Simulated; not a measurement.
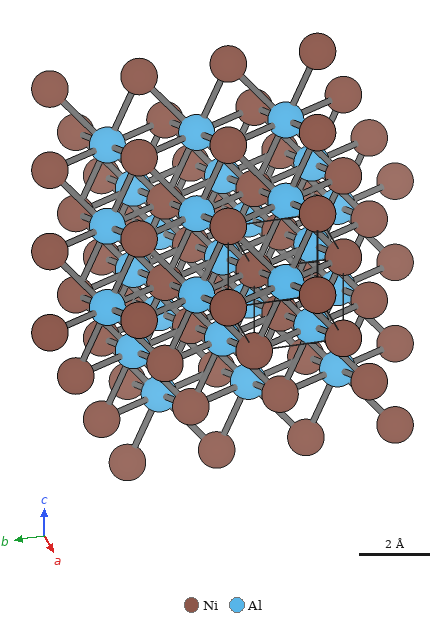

Fig. 1: The input geometry (ball-and-stick view of the cell of the calculation, repeated 3 × 3 × 3, seen at an oblique angle). Near neighbours in the crystal (not all of them lie inside the picture): Ni has 8 Al at 2.33 Å; Al has 8 Ni at 2.33 Å.

## Geometry relaxation, with input and output: AlNi (part 1 of 2)

The run: geometry relaxation of AlNi (2 atoms in the cell). Method and program: DFT, PBE, PAW with the program's default frozen-core files, scalar-relativistic, no spin polarisation.

The structure was built on a prototype by a generator; it need not be a known phase. Its volume is 0.68 times that of the source entry. It belongs to a series of runs on one base structure; here: CsCl relaxed under pressure, PAW files.

### What the program printed
```
Engine: dft, x86_64-unknown-linux-gnu
Pseudopotentials: kind: paw
Pseudopotential: Ni, paw, valence charge 18, recommended cutoff 420 eV (normal), Ni.paw
Pseudopotential: Al, paw, valence charge 3, recommended cutoff 420 eV (normal), Al.paw
Functional definition: PBE
  parameter kappa = 0.804
  parameter beta = 0.06672455060314922
  exchange = pbe_x(kappa = kappa, mu = beta*pi^2/3)
  correlation = pbe_c(beta = beta)
Crystal: 2 atoms, lattice volume = 19.370 Å³
Basis set: ecut = 420 eV, 389 PW (Γ), exchange–correlation on 36×36×36 points (8 copies of the dense FFT grid, shifted against one another)
Bands: 15, of which v1, the nominal top of the filled ones, is band 11 counted from 1 (10 counted from 0)
Symmetry: 48 space group operations
Space group: Pm-3m (ITA 221), of the structure as read, at distance tolerance 2.7e-5 Å
k-points: 120 of 3375
Non-local potential: Ni, projectors of the file, l = 0: 3, l = 1: 2, l = 2: 3, l = 3: 1
Non-local potential: Al, projectors of the file, l = 0: 2, l = 1: 2, l = 2: 1
PAW form: soft (Blöchl's): semilocal exchange-correlation on the pseudo side does not see the compensation charge
PAW one-centre angular grid: Ni, 590 points (default); XC on 64 Gauss nodes
PAW one-centre angular grid: Al, 110 points (default); XC on 64 Gauss nodes
Initial density: superposition of atomic densities (neutral atoms: chi_scale 0, normalization atom), corrected by the library's trained network
Initial wavefunctions: pseudopotential atomic-orbital guess
Functional: x = pbe(κ = 0.804, μ = 0.2195149727645171), c = pbe(β = 0.06672455060314922)
SCF iter   1: F=—  HF=-6377.821302 eV  |F-HF|=—  |Δ(HF+E_count)|=         —  Δρ=1.18e-2  dr2=1.71e-2  ethr=1.77e-3  ⟨swp⟩=5.7  Hψ=8596  notcnv=0
preconditioner: auto → none  [metal: Δε(μ)=0.044 eV  Ē_g=11.436 eV  σ=0.050 eV  W_gap=0.22  n_scr=6 (ndim 8)  ℏωp=30.4 eV  f_vac=0.000  D(μ)=0.68/eV (n_scr^D=6)  sad-step TF]
SCF iter   2: F=—  HF=-6377.819800 eV  |F-HF|=—  |Δ(HF+E_count)|=   1.50e-3  Δρ=6.24e-3  dr2=5.68e-3  ethr=8.12e-5  ⟨swp⟩=2.0  Hψ=3052  notcnv=0  defer=8
SCF iter   3: F=—  HF=-6377.818913 eV  |F-HF|=—  |Δ(HF+E_count)|=   8.87e-4  Δρ=1.02e-3  dr2=1.30e-4  ethr=2.71e-5  ⟨swp⟩=1.0  Hψ=1782  notcnv=0  defer=11
SCF iter   4: F=—  HF=-6377.818893 eV  |F-HF|=—  |Δ(HF+E_count)|=   2.02e-5  Δρ=2.02e-4  dr2=2.31e-6  ethr=6.19e-7  ⟨swp⟩=2.2  Hψ=2632  notcnv=0  defer=11
SCF iter   5: F=—  HF=-6377.818678 eV  |F-HF|=—  |Δ(HF+E_count)|=   2.15e-4  Δρ=1.18e-5  dr2=5.75e-9  ethr=4.76e-10  ⟨swp⟩=8.1  Hψ=12402  notcnv=0
SCF iter   6: F=-6377.818678 eV  HF=-6377.818678 eV  |F-HF|=8.37e-11  |Δ(HF+E_count)|=   9.43e-9  Δρ=9.46e-7  dr2=3.91e-11  ethr=2.74e-11  ⟨swp⟩=4.7  Hψ=9171  notcnv=0
SCF 1 converged in 6 iterations: F = -6377.818678 eV  dr2 = 3.91e-11
  greatest PAW one-centre occupation: 1.001 electrons in one spin orbital (limit 2), on the Ni atom at site 0 (counted from 0), in its partial waves of l = 1
relax step   1: F+E_penalty+E_count = -6377.81867793 eV  Δ(F+E_penalty+E_count) = +0.000e0 eV  max|allowed force component| = 1.126e-30 eV/Å  Δτ_max = 0.0000 Å  P = +57.489 GPa  Ω = 19.370 Å³  (6 SCF iters, dr2 threshold 1.00e-7 eV, accepted)
Crystal: 2 atoms, lattice volume = 18.551 Å³
Basis set: ecut = 420 eV, 365 PW (Γ), exchange–correlation on 36×36×36 points (8 copies of the dense FFT grid, shifted against one another)
Initial density: handed on by an earlier stage of this run
Initial wavefunctions: those handed on with the density
iter 1 solved again at ethr=2.31e-5 eV; its pass at ethr=3.10e-3 eV (dr2=4.84e-3 eV) is discarded
SCF iter   1: F=—  HF=-6377.483162 eV  |F-HF|=—  |Δ(HF+E_count)|=         —  Δρ=6.36e-3  dr2=4.93e-3  ethr=2.31e-5  ⟨swp⟩=1.1  Hψ=11388  notcnv=0
preconditioner: auto → none  [metal: Δε(μ)=0.024 eV  Ē_g=11.873 eV  σ=0.050 eV  W_gap=0.12  n_scr=6 (ndim 8)  ℏωp=31.1 eV  f_vac=0.000  D(μ)=0.62/eV (n_scr^D=6)]
SCF iter   2: F=—  HF=-6377.481808 eV  |F-HF|=—  |Δ(HF+E_count)|=   1.35e-3  Δρ=1.25e-3  dr2=2.04e-4  ethr=2.31e-5  ⟨swp⟩=1.3  Hψ=1911  notcnv=0
SCF iter   3: F=—  HF=-6377.481587 eV  |F-HF|=—  |Δ(HF+E_count)|=   2.21e-4  Δρ=3.97e-4  dr2=1.99e-5  ethr=9.70e-7  ⟨swp⟩=2.4  Hψ=2773  notcnv=0
SCF iter   4: F=—  HF=-6377.481404 eV  |F-HF|=—  |Δ(HF+E_count)|=   1.83e-4  Δρ=1.18e-4  dr2=1.39e-6  ethr=9.45e-8  ⟨swp⟩=2.4  Hψ=2708  notcnv=0
iter 5 did not close the SCF: its close was put off for the readings that it lacked (scf_convergence_deferred on its scf_iter line)
SCF iter   5: F=-6377.481404 eV  HF=-6377.481404 eV  |F-HF|=9.46e-10  |Δ(HF+E_count)|=   2.22e-8  Δρ=4.88e-6  dr2=1.87e-9  ethr=6.63e-9  ⟨swp⟩=1.1  Hψ=1919  notcnv=0
SCF iter   6: F=-6377.481404 eV  HF=-6377.481404 eV  |F-HF|=5.00e-11  |Δ(HF+E_count)|=   1.24e-9  Δρ=4.47e-7  dr2=1.88e-11  ethr=8.90e-12  ⟨swp⟩=5.2  Hψ=9670  notcnv=0
SCF 2 converged in 6 iterations: F = -6377.481404 eV  dr2 = 1.88e-11
relax step   2: F+E_penalty+E_count = -6377.48140377 eV  Δ(F+E_penalty+E_count) = +3.373e-1 eV  max|allowed force component| = 1.972e-31 eV/Å  Δτ_max = 0.0000 Å  P = +75.278 GPa  Ω = 18.551 Å³  energy of the carried Pulay correction = +5.535e-4 eV  (6 SCF iters, dr2 threshold 2.00e-7 eV, accepted)
Crystal: 2 atoms, lattice volume = 18.216 Å³
iter 1 solved again at ethr=4.52e-6 eV; its pass at ethr=3.10e-3 eV (dr2=9.50e-4 eV) is discarded
SCF iter   1: F=—  HF=-6377.316452 eV  |F-HF|=—  |Δ(HF+E_count)|=         —  Δρ=2.68e-3  dr2=8.70e-4  ethr=4.52e-6  ⟨swp⟩=1.1  Hψ=11241  notcnv=0
preconditioner: auto → none  [metal: Δε(μ)=0.023 eV  Ē_g=12.070 eV  σ=0.050 eV  W_gap=0.11  n_scr=6 (ndim 8)  ℏωp=31.4 eV  f_vac=0.000  D(μ)=0.60/eV (n_scr^D=6)]
SCF iter   2: F=—  HF=-6377.316204 eV  |F-HF|=—  |Δ(HF+E_count)|=   2.48e-4  Δρ=5.56e-4  dr2=3.93e-5  ethr=4.14e-6  ⟨swp⟩=1.1  Hψ=1834  notcnv=0
SCF iter   3: F=—  HF=-6377.316003 eV  |F-HF|=—  |Δ(HF+E_count)|=   2.01e-4  Δρ=1.55e-4  dr2=2.99e-6  ethr=1.87e-7  ⟨swp⟩=2.4  Hψ=2732  notcnv=0
SCF iter   4: F=—  HF=-6377.316001 eV  |F-HF|=—  |Δ(HF+E_count)|=   1.63e-6  Δρ=5.18e-5  dr2=2.53e-7  ethr=1.42e-8  ⟨swp⟩=2.1  Hψ=2641  notcnv=0
iter 5 did not close the SCF: its close was put off for the readings that it lacked (scf_convergence_deferred on its scf_iter line)
SCF iter   5: F=-6377.316001 eV  HF=-6377.316001 eV  |F-HF|=1.35e-10  |Δ(HF+E_count)|=   1.00e-9  Δρ=1.98e-6  dr2=3.50e-10  ethr=1.20e-9  ⟨swp⟩=1.1  Hψ=1929  notcnv=0
SCF iter   6: F=-6377.316001 eV  HF=-6377.316001 eV  |F-HF|=9.09e-13  |Δ(HF+E_count)|=  1.69e-10  Δρ=1.87e-7  dr2=2.91e-12  ethr=1.67e-12  ⟨swp⟩=4.9  Hψ=9443  notcnv=0
SCF 3 converged in 6 iterations: F = -6377.316001 eV  dr2 = 2.91e-12
relax step   3: F+E_penalty+E_count = -6377.31600119 eV  Δ(F+E_penalty+E_count) = +1.654e-1 eV  max|allowed force component| = 1.397e-31 eV/Å  Δτ_max = 0.0000 Å  P = +83.609 GPa  Ω = 18.216 Å³  energy of the carried Pulay correction = +7.864e-4 eV  (6 SCF iters, dr2 threshold 2.00e-7 eV, accepted)
Crystal: 2 atoms, lattice volume = 18.240 Å³
iter 1 solved again at ethr=2.24e-8 eV; its pass at ethr=3.10e-3 eV (dr2=4.70e-6 eV) is discarded
SCF iter   1: F=—  HF=-6377.328639 eV  |F-HF|=—  |Δ(HF+E_count)|=         —  Δρ=1.88e-4  dr2=4.24e-6  ethr=2.24e-8  ⟨swp⟩=2.0  Hψ=10854  notcnv=0
preconditioner: auto → none  [metal: Δε(μ)=0.016 eV  Ē_g=12.058 eV  σ=0.050 eV  W_gap=0.08  n_scr=6 (ndim 8)  ℏωp=31.3 eV  f_vac=0.000  D(μ)=0.60/eV (n_scr^D=6)]
SCF iter   2: F=—  HF=-6377.328480 eV  |F-HF|=—  |Δ(HF+E_count)|=   1.60e-4  Δρ=4.41e-5  dr2=2.57e-7  ethr=2.02e-8  ⟨swp⟩=2.1  Hψ=2576  notcnv=0
iter 3 did not close the SCF: its close was put off for the readings that it lacked (scf_convergence_deferred on its scf_iter line)
SCF iter   3: F=-6377.328479 eV  HF=-6377.328479 eV  |F-HF|=1.59e-8  |Δ(HF+E_count)|=   2.25e-7  Δρ=9.99e-6  dr2=1.23e-8  ethr=1.22e-9  ⟨swp⟩=2.5  Hψ=2637  notcnv=0
iter 4 did not close the SCF: its close was put off for the readings that it lacked (scf_convergence_deferred on its scf_iter line)
SCF iter   4: F=-6377.328479 eV  HF=-6377.328479 eV  |F-HF|=6.79e-10  |Δ(HF+E_count)|=   6.62e-9  Δρ=3.90e-6  dr2=1.53e-9  ethr=5.86e-11  ⟨swp⟩=2.2  Hψ=2626  notcnv=0
iter 5 did not close the SCF: its close was put off for the readings that it lacked (scf_convergence_deferred on its scf_iter line)
SCF iter   5: F=-6377.328479 eV  HF=-6377.328479 eV  |F-HF|=5.46e-12  |Δ(HF+E_count)|=  4.18e-11  Δρ=2.72e-7  dr2=9.66e-12  ethr=7.29e-12  ⟨swp⟩=1.1  Hψ=1911  notcnv=0
SCF iter   6: F=-6377.328479 eV  HF=-6377.328479 eV  |F-HF|=3.64e-12  |Δ(HF+E_count)|=  2.73e-12  Δρ=1.86e-7  dr2=5.23e-12  ethr=1.00e-12  ⟨swp⟩=4.3  Hψ=7671  notcnv=0
SCF 4 converged in 6 iterations: F = -6377.328479 eV  dr2 = 5.23e-12
relax step   4: F+E_penalty+E_count = -6377.32847937 eV  Δ(F+E_penalty+E_count) = -1.248e-2 eV  max|allowed force component| = 3.698e-32 eV/Å  Δτ_max = 0.0000 Å  P = +82.987 GPa  Ω = 18.240 Å³  energy of the carried Pulay correction = +7.695e-4 eV  (6 SCF iters, dr2 threshold 2.00e-7 eV, accepted)
Initial wavefunctions: pseudopotential atomic-orbital guess (no wavefunctions were taken with the density)
iter 1 solved again at ethr=2.43e-9 eV; its pass at ethr=3.10e-3 eV (dr2=5.10e-7 eV) is discarded
SCF iter   1: F=—  HF=-6377.327984 eV  |F-HF|=—  |Δ(HF+E_count)|=         —  Δρ=8.97e-5  dr2=2.20e-7  ethr=2.43e-9  ⟨swp⟩=3.6  Hψ=14618  notcnv=0
SCF iter   2: F=—  HF=-6377.327825 eV  |F-HF|=—  |Δ(HF+E_count)|=   1.59e-4  Δρ=5.93e-5  dr2=2.20e-7  ethr=1.05e-9  ⟨swp⟩=2.0  Hψ=3066  notcnv=0
SCF iter   3: F=—  HF=-6377.327825 eV  |F-HF|=—  |Δ(HF+E_count)|=   8.57e-8  Δρ=1.43e-5  dr2=1.42e-8  ethr=1.05e-9  ⟨swp⟩=2.1  Hψ=2591  notcnv=0
SCF iter   4: F=—  HF=-6377.327825 eV  |F-HF|=—  |Δ(HF+E_count)|=   1.11e-9  Δρ=2.86e-6  dr2=2.43e-10  ethr=6.78e-11  ⟨swp⟩=2.4  Hψ=2678  notcnv=0
SCF iter   5: F=—  HF=-6377.327825 eV  |F-HF|=—  |Δ(HF+E_count)|=  5.78e-10  Δρ=4.99e-7  dr2=1.95e-11  ethr=1.16e-12  ⟨swp⟩=2.9  Hψ=3132  notcnv=0
SCF iter   6: F=-6377.327825 eV  HF=-6377.327825 eV  |F-HF|=9.09e-13  |Δ(HF+E_count)|=  5.46e-12  Δρ=5.40e-8  dr2=4.53e-13  ethr=1.00e-12  ⟨swp⟩=5.0  Hψ=6809  notcnv=0
SCF 5 converged in 6 iterations: F = -6377.327825 eV  dr2 = 4.53e-13
relax step   5: F+E_penalty+E_count = -6377.32782507 eV  Δ(F+E_penalty+E_count) = +6.543e-4 eV  max|allowed force component| = 5.341e-32 eV/Å  Δτ_max = 0.0000 Å  P = +82.960 GPa  Ω = 18.240 Å³  stress off target by 4.01e-2 GPa  SCF on the basis re-selected at this cell (its energy is not comparable with the rows above)  (6 SCF iters)
```

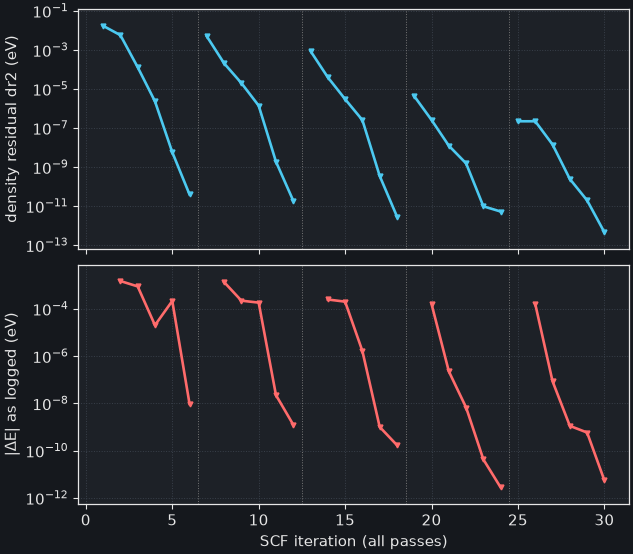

Fig. 2: Convergence of the self-consistent field: density residual dr2 and size of the energy change against the SCF iteration. The dotted lines part the SCF passes of the relaxation: geometry steps, rejected trials and re-solves on a re-selected basis. The 5 passes take 6 iterations each, 30 in all.

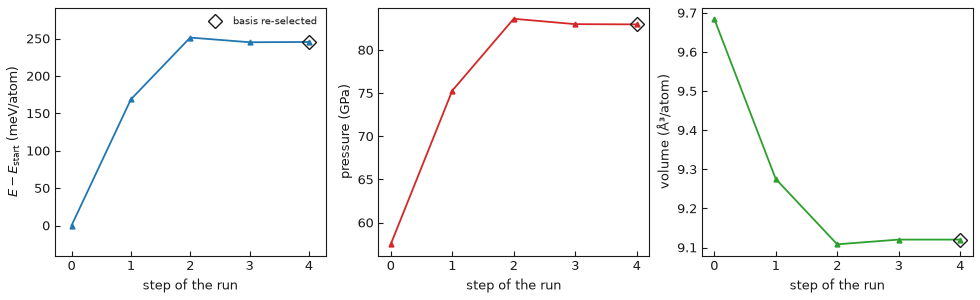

Fig. 3: Progress of the relaxation, step by step (the first geometry is step 0 here and step 1 in the log).

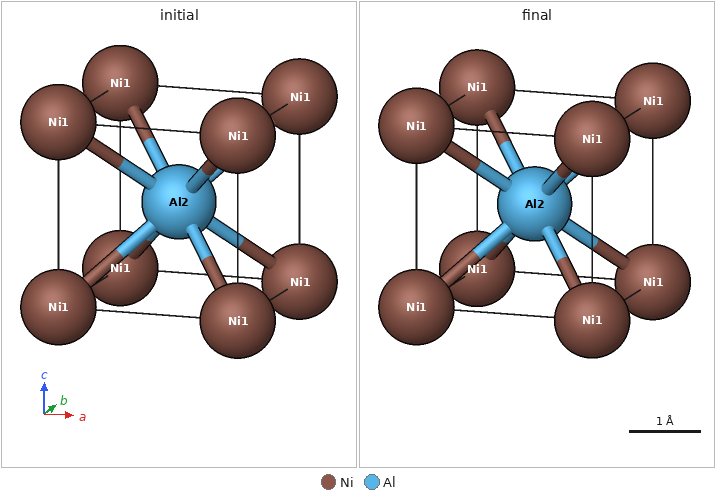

Fig. 4: Before (left) and after (right) the relaxation, at one scale (ball-and-stick view of the cell of the calculation, seen slightly off an axis). Over 3 geometry steps the energy rises by 245 meV per atom. All forces vanish by symmetry, so only the cell relaxes. Pressure: 57.49 GPa at the start and 82.96 GPa at the end. The atoms keep their places relative to the cell (all moves are under 0.005 Å). The volume changes by −5.8 %, with a = b = c 2.686 → 2.632 Å (−2.0 %). Distances before and after: Ni1–Al2 2.326 → 2.280 Å. The space group stays Pm-3m (No. 221). A last SCF at the same geometry on a re-selected plane-wave basis shifts the energy by +0.3 meV per atom. (Atoms are counted from 1 in the order of the input.)

Time and hardware: the run behind this (2 atoms in its input) took 6.9 s of wall time on one thread of Intel Xeon 6975P-C (Granite Rapids), with a peak memory of 0.41 GiB. Launch command: `dft run input.yaml --threads 1 --pin off --max-ram 3584MiB --backend cpu --events-out ev --progress --plain --runs-dir out`. The host was shared, and the program was a development build.
